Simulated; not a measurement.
# Band-structure calculation, with input and output: TlCl (part 2 of 2)

The same run, continued: TlCl (slab, 14 atoms in the cell); DFT PBEsol, spin-orbit coupling, plane waves, PAW; cutoff 420 eV, 5×4×1 k-mesh, Gaussian smearing of 0.05 eV. It belongs to a series of runs on one base structure; here: bands of the relaxed slab with spin-orbit coupling.

### Output, continued
```
  k-point 1: bands = ["-14.5601", "-14.5601", "-14.3965", "-14.3965", "-14.3566", "-14.3566", "-14.1842", "-14.1842", "-14.0938", "-14.0938", "-13.8884", "-13.8883", "-13.8755", "-13.8755", "-11.7442", "-11.7441", "-11.7292", "-11.7291", "-11.7207", "-11.7206", "-11.7152", "-11.7151", "-11.6882", "-11.6881", "-11.6758", "-11.6758", "-11.6614", "-11.6608", "-11.6537", "-11.6531", "-11.5714", "-11.5713", "-11.5622", "-11.5622", "-11.5236", "-11.5233", "-11.5179", "-11.5176", "-11.5004", "-11.5004",
      "-11.4862", "-11.4861", "-9.6122", "-9.6122", "-9.6073", "-9.6073", "-9.5704", "-9.5703", "-9.5595", "-9.5593", "-9.5375", "-9.5375", "-9.5272", "-9.5272", "-9.5069", "-9.5067", "-9.4938", "-9.4936", "-9.4865", "-9.4864", "-9.4715", "-9.4713", "-9.4562", "-9.4561", "-9.4448", "-9.4448", "-9.3782", "-9.3781", "-9.3732", "-9.3731", "-9.3607", "-9.3603", "-9.3559", "-9.3555", "-9.3293", "-9.3289", "-9.3180", "-9.3177", "-9.3047", "-9.3047",
      "-9.2899", "-9.2898", "-9.2811", "-9.2810", "-5.9566", "-5.9566", "-5.6631", "-5.6631", "-5.4016", "-5.4016", "-5.2536", "-5.2536", "-5.1022", "-5.1022", "-4.2484", "-4.2484", "-3.6630", "-3.6630", "-3.4424", "-3.4423", "-3.2681", "-3.2681", "-3.1906", "-3.1906", "-2.9363", "-2.9363", "-2.8846", "-2.8846", "-2.6722", "-2.6722", "-2.6634", "-2.6633", "-2.5858", "-2.5858", "-2.5091", "-2.5091", "-2.3741", "-2.3741", "-2.2069", "-2.2069",
      "-2.1122", "-2.1121", "-2.0572", "-2.0572", "-2.0336", "-2.0336", "-1.9215", "-1.9215", "-1.8388", "-1.8388", "-1.7458", "-1.7458", "-1.4165", "-1.4165", "-1.3081", "-1.3081", "-1.1775", "-1.1775", "-1.0430", "-1.0430", "1.6408", "1.6409", "2.1771", "2.1772", "2.4600", "2.4601", "2.8206", "2.8206", "2.9827", "2.9827", "3.1216", "3.1217", "3.2478", "3.2478", "3.5315", "3.5316", "3.8191", "3.8192", "4.0318", "4.0318",
      "4.2776", "4.2776", "4.4733", "4.4735", "4.6175", "4.6177", "4.8163", "4.8164", "4.8879", "4.8879", "5.0965", "5.0967", "5.3937", "5.3938", "5.5959", "5.5959", "5.7168", "5.7168", "5.8624", "5.8625", "6.1861", "6.1862", "6.3643", "6.3644", "6.7371", "6.7372", "6.8874", "6.8875", "6.9294", "6.9295", "7.0741", "7.0742", "7.6506", "7.6507", "7.7478", "7.7478", "7.8612", "7.8612", "8.1941", "8.1941",
      "8.3190", "8.3191", "8.4724", "8.4725", "8.6092", "8.6093", "8.7805", "8.7806"]
  k-point 2: bands = ["-14.4923", "-14.4923", "-14.4120", "-14.4120", "-14.3664", "-14.3664", "-14.2026", "-14.2026", "-14.0904", "-14.0904", "-13.8735", "-13.8735", "-13.8509", "-13.8509", "-11.7442", "-11.7442", "-11.7294", "-11.7294", "-11.7204", "-11.7204", "-11.7143", "-11.7143", "-11.7014", "-11.7014", "-11.6837", "-11.6837", "-11.6610", "-11.6610", "-11.6599", "-11.6599", "-11.5777", "-11.5777", "-11.5657", "-11.5657", "-11.5285", "-11.5285", "-11.5259", "-11.5259", "-11.5143", "-11.5143",
      "-11.4935", "-11.4935", "-9.6346", "-9.6346", "-9.6100", "-9.6100", "-9.5679", "-9.5679", "-9.5662", "-9.5662", "-9.5426", "-9.5426", "-9.5300", "-9.5300", "-9.5011", "-9.5011", "-9.4976", "-9.4976", "-9.4899", "-9.4899", "-9.4795", "-9.4795", "-9.4705", "-9.4705", "-9.4515", "-9.4515", "-9.3813", "-9.3813", "-9.3736", "-9.3736", "-9.3668", "-9.3668", "-9.3523", "-9.3523", "-9.3363", "-9.3363", "-9.3241", "-9.3241", "-9.3142", "-9.3142",
      "-9.3093", "-9.3093", "-9.2872", "-9.2872", "-6.1404", "-6.1404", "-5.8222", "-5.8222", "-5.5877", "-5.5877", "-5.4623", "-5.4623", "-5.2165", "-5.2165", "-4.2757", "-4.2757", "-3.3393", "-3.3393", "-3.2732", "-3.2732", "-3.2465", "-3.2465", "-3.0255", "-3.0255", "-2.7923", "-2.7923", "-2.7155", "-2.7155", "-2.6062", "-2.6062", "-2.4895", "-2.4895", "-2.4366", "-2.4366", "-2.4009", "-2.4009", "-2.3573", "-2.3573", "-2.1120", "-2.1120",
      "-2.1015", "-2.1015", "-2.0539", "-2.0539", "-1.8682", "-1.8682", "-1.8430", "-1.8430", "-1.7899", "-1.7899", "-1.3567", "-1.3567", "-1.1169", "-1.1169", "-0.9674", "-0.9674", "-0.9371", "-0.9371", "-0.7603", "-0.7603", "1.1175", "1.1175", "1.6993", "1.6993", "2.0130", "2.0130", "2.4530", "2.4530", "2.5806", "2.5806", "2.8268", "2.8268", "2.8557", "2.8557", "3.2695", "3.2695", "3.4780", "3.4780", "3.6808", "3.6808",
      "3.9471", "3.9471", "4.3184", "4.3184", "4.6045", "4.6045", "4.8287", "4.8287", "4.9860", "4.9860", "5.2677", "5.2677", "5.4196", "5.4196", "5.6183", "5.6183", "5.7165", "5.7165", "5.8999", "5.8999", "5.9463", "5.9463", "6.0609", "6.0609", "6.4249", "6.4249", "6.5286", "6.5286", "6.6352", "6.6352", "6.9057", "6.9057", "7.4130", "7.4130", "7.7658", "7.7658", "7.9791", "7.9791", "8.1016", "8.1016",
      "8.4508", "8.4508", "8.5583", "8.5583", "8.7727", "8.7727", "8.7742", "8.7742"]
  k-point 8: bands = ["-14.4440", "-14.4440", "-14.3199", "-14.3198", "-14.2924", "-14.2924", "-14.2203", "-14.2203", "-14.1485", "-14.1485", "-13.8950", "-13.8947", "-13.8876", "-13.8873", "-11.7464", "-11.7464", "-11.7172", "-11.7172", "-11.7029", "-11.7026", "-11.6992", "-11.6989", "-11.6911", "-11.6906", "-11.6784", "-11.6781", "-11.6742", "-11.6736", "-11.6621", "-11.6616", "-11.5822", "-11.5820", "-11.5728", "-11.5726", "-11.5204", "-11.5201", "-11.5163", "-11.5160", "-11.5027", "-11.5023",
      "-11.4728", "-11.4728", "-9.6148", "-9.6148", "-9.5685", "-9.5684", "-9.5571", "-9.5570", "-9.5469", "-9.5469", "-9.5243", "-9.5241", "-9.5176", "-9.5174", "-9.5063", "-9.5059", "-9.4937", "-9.4932", "-9.4882", "-9.4881", "-9.4800", "-9.4799", "-9.4636", "-9.4635", "-9.4572", "-9.4572", "-9.4022", "-9.4019", "-9.3856", "-9.3852", "-9.3793", "-9.3792", "-9.3664", "-9.3662", "-9.3409", "-9.3408", "-9.3259", "-9.3256", "-9.3017", "-9.3014",
      "-9.2955", "-9.2951", "-9.2668", "-9.2668", "-6.3422", "-6.3422", "-5.8571", "-5.8570", "-5.8146", "-5.8146", "-5.5332", "-5.5331", "-5.5059", "-5.5058", "-5.1377", "-5.1377", "-4.6601", "-4.6600", "-3.1127", "-3.1127", "-3.0863", "-3.0863", "-2.9325", "-2.9325", "-2.7250", "-2.7250", "-2.6918", "-2.6918", "-2.4353", "-2.4353", "-2.3541", "-2.3540", "-2.2953", "-2.2953", "-2.1622", "-2.1622", "-2.0114", "-2.0111", "-1.9817", "-1.9814",
      "-1.9184", "-1.9184", "-1.8434", "-1.8433", "-1.8184", "-1.8181", "-1.7600", "-1.7598", "-1.5401", "-1.5401", "-1.2717", "-1.2717", "-1.1075", "-1.1074", "-1.0002", "-1.0002", "-0.7853", "-0.7853", "-0.7636", "-0.7635", "1.4388", "1.4388", "1.9546", "1.9546", "2.1766", "2.1767", "2.2864", "2.2865", "2.6544", "2.6547", "2.7940", "2.7942", "2.9405", "2.9410", "3.6158", "3.6159", "3.7569", "3.7573", "4.0147", "4.0152",
      "4.1822", "4.1825", "4.4077", "4.4079", "4.7349", "4.7353", "4.8802", "4.8804", "5.0319", "5.0323", "5.2827", "5.2828", "5.6251", "5.6251", "6.0289", "6.0292", "6.1376", "6.1377", "6.3077", "6.3080", "6.4372", "6.4372", "6.5345", "6.5347", "6.7082", "6.7083", "6.7468", "6.7469", "7.0647", "7.0648", "7.2471", "7.2472", "7.4642", "7.4644", "7.4965", "7.4966", "7.5371", "7.5372", "7.7291", "7.7292",
      "7.9072", "7.9073", "8.2038", "8.2039", "8.2230", "8.2231", "8.3196", "8.3196"]
--- Löwdin populations: 14 sites ---
  site symbol       q [e]
     0     Tl     12.6526
     1     Cl      7.3122
     2     Tl     12.6932
     3     Cl      7.2542
     4     Tl     12.7283
     5     Cl      7.2592
     6     Tl     12.7229
     7     Cl      7.2326
     8     Tl     12.7283
     9     Cl      7.2592
    10     Tl     12.6932
    11     Cl      7.2542
    12     Tl     12.6525
    13     Cl      7.3122
  spilling = 0.001752 (of n_electrons = 140.000000)
```

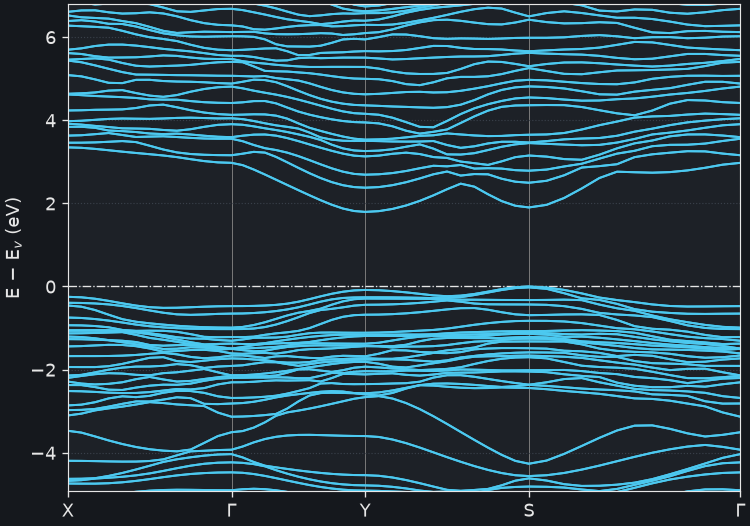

Fig. 1: Band structure along X–Γ–Y–S–Γ, with energies from the valence-band top. There is a gap of 1.79 eV on this path, indirect, from S to Y.

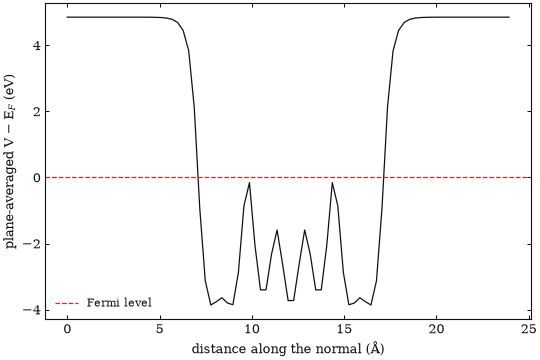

Fig. 2: Plane average of the electrostatic potential energy of an electron across the cell, from the Fermi level. The vacuum level lies 4.85 eV above the Fermi level.

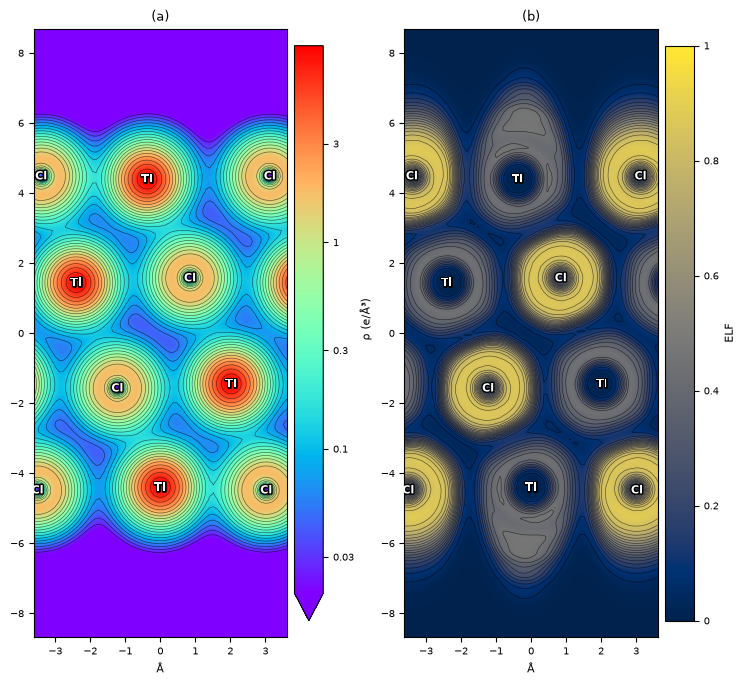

Fig. 3: (a) valence electron density; (b) ELF on the (100) plane of the calculation cell, a cut from vacuum to vacuum. Atoms in the plane: Tl and Cl. Tl–Cl (3.02 Å): ρ at the midpoint is about 0.17 e/Å³; the ELF is about 0.15 at the midpoint, which marks ionic bonding with no shared pair. The density dies away to nearly zero in the vacuum. Core electrons are frozen (PAW), so the fields are smoothed inside the atomic spheres.

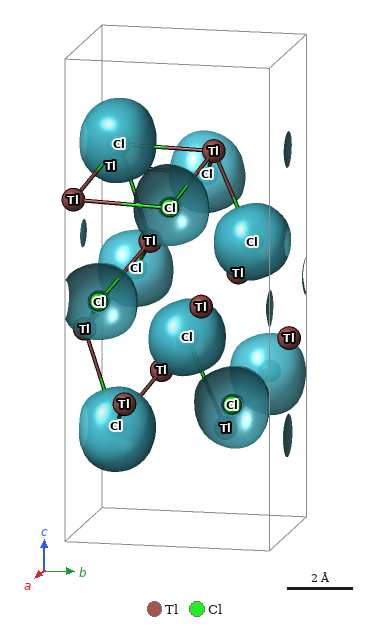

Fig. 4: Isosurface of the ELF at 0.65 (cyan), seen slightly off an axis. Only the valence region is drawn (cores and ρ < 0.01 e/Å³ removed). Sticks mark near contacts. Along the contacts the grid gives the following. Tl–Cl (3.07 Å): the ELF is about 0.15 at the midpoint, which marks a largely ionic contact.

The run was set up as follows.

### The input
```yaml
crystal:
  lattice:
    - [5.33060144, 0.0, 0.0]
    - [0.0, 6.528626775, 0.0]
    - [0.0, 0.0, 24.2328725289]
  atoms:
    - { symbol: Tl, position: [0.5, 0.6956697337, 0.3183604552] }
    - { symbol: Cl, position: [0.5, 0.1587949186, 0.3149772432] }
    - { symbol: Tl, position: [0.0, 0.291538793, 0.3671491279] }
    - { symbol: Cl, position: [0.0, 0.8193254456, 0.3723647205] }
    - { symbol: Tl, position: [0.5, 0.0060508149, 0.4403420215] }
    - { symbol: Cl, position: [0.5, 0.5077836267, 0.4350818788] }
    - { symbol: Tl, position: [0.0, 0.6666670759, 0.5000011243] }
    - { symbol: Cl, position: [0.0, 0.166666747, 0.4999979728] }
    - { symbol: Tl, position: [0.5, 0.3272820257, 0.5596614461] }
    - { symbol: Cl, position: [0.5, 0.8255493571, 0.564915257] }
    - { symbol: Tl, position: [0.0, 0.0417861466, 0.6328530041] }
    - { symbol: Cl, position: [0.0, 0.5140106307, 0.6276345998] }
    - { symbol: Tl, position: [0.5, 0.637667762, 0.6816416597] }
    - { symbol: Cl, position: [0.5, 0.1745402559, 0.6850194889] }
basis:
  ecutwfc: 420
kpoints:
  mp_grid: { grid: [5, 4, 1] }
  band_path:
    path: [[0.5, 0, 0], [0, 0, 0], [0, 0.5, 0], [0.5, 0.5, 0], [0, 0, 0]]
    npoints: 12
hamiltonian:
  xc: pbesol
scf:
  occupations: { method: gaussian, width: 0.05 }
  n_extra_bands: 68
output:
  forces: true
  eigenvalues: true
  populations: true
  fatbands: true
  write_density: true
  write_potential: true
  elf: true
  volumetric_format: npy
magnetization:
  noncollinear: true
  spin_orbit: true
efield:
  axis: 3
  dipole_correction: true
  ramp_width: 0.04
```

Command:
```bash
dft run input.yaml --threads 4 --pin off --max-ram 10240MiB --backend cpu --events-out ev --progress --plain --runs-dir out
```

### Results in brief

```json
{"quantity": "outcome", "value": "converged"}
{"quantity": "electrons treated", "value": "140"}
{"quantity": "free energy", "value": "−86751.4418 eV"}
{"quantity": "work function, top face", "value": "4.85 eV"}
{"quantity": "work function, bottom face", "value": "4.85 eV"}
{"quantity": "Fermi energy", "value": "0.179 eV"}
{"quantity": "gap on the k-point mesh", "value": "1.88 eV"}
{"quantity": "gap on the band path", "value": "1.79 eV"}
{"quantity": "net moment of the cell", "value": "0.00 μB"}
{"quantity": "integrated absolute moment", "value": "0.00 μB"}
{"quantity": "work function (upper face)", "value": "4.85 eV"}
{"quantity": "largest force (length of the vector)", "value": "0.043 eV/Å"}
{"quantity": "hardware", "value": "4 threads of Arm Neoverse V1, 24 GiB of memory available, shared host"}
{"quantity": "wall time", "value": "34 min (CPU time 2.2 h)"}
{"quantity": "peak memory", "value": "9.1 GiB"}
```

### Notes

Notes on the run: the exchange-correlation potential is rough where the density is thin.
